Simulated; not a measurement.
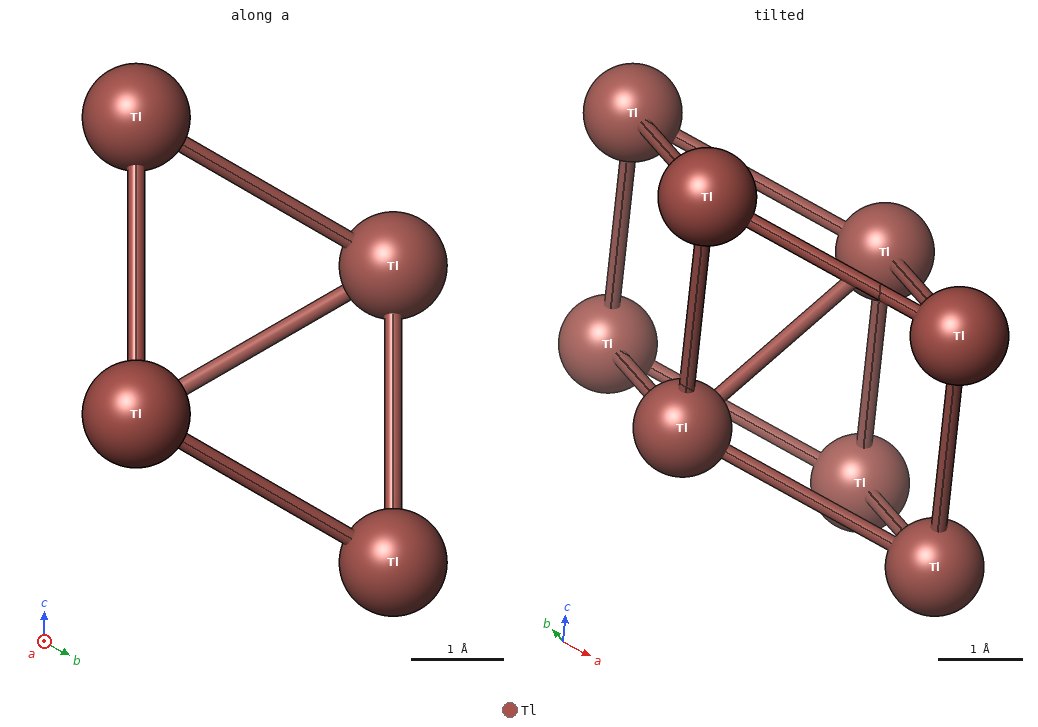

An orthographic ball-and-stick view of the structure, along the a axis and slightly off an axis. The outline marks the simulation cell.

This input was run:
```yaml
crystal:
  lattice:
    - [-1.9868080481, 1.9868080481, 1.9868080481]
    - [1.9868080481, -1.9868080481, 1.9868080481]
    - [1.9868080481, 1.9868080481, -1.9868080481]
  atoms:
    - { symbol: Tl, position: [0.0, 0.0, 0.0] }
basis:
  ecutwfc: 420
  ecutrho_ratio: 4
kpoints:
  mp_grid: { grid: [8, 8, 8] }
hamiltonian:
  xc: hse06
scf:
  occupations: { method: gaussian, width: 0.05 }
output:
  forces: true
  stress: true
  eigenvalues: true
```

Results below were computed with DFT HSE06, scalar-relativistic, plane waves, PAW; the settings were a basis cut at 420 eV, Brillouin-zone sampling on an 8×8×8 mesh, Gaussian smearing of 0.05 eV, no spin polarisation.

### Is it conducting or gapped at this level?

No gap: in this calculation bands cross the Fermi level.

### Give the pressure and its sign.

The computed pressure is -0.7 GPa (stretched: it would shrink).

Origin of the cell: a structure type filled with this element by a generator (whether the element takes this form wasn't checked). The cell was then set to another volume. It went into a calculation with the program.

Cost: the HSE06 single point behind this took 10 s on 4 threads (processor not recorded). The program was a development build.
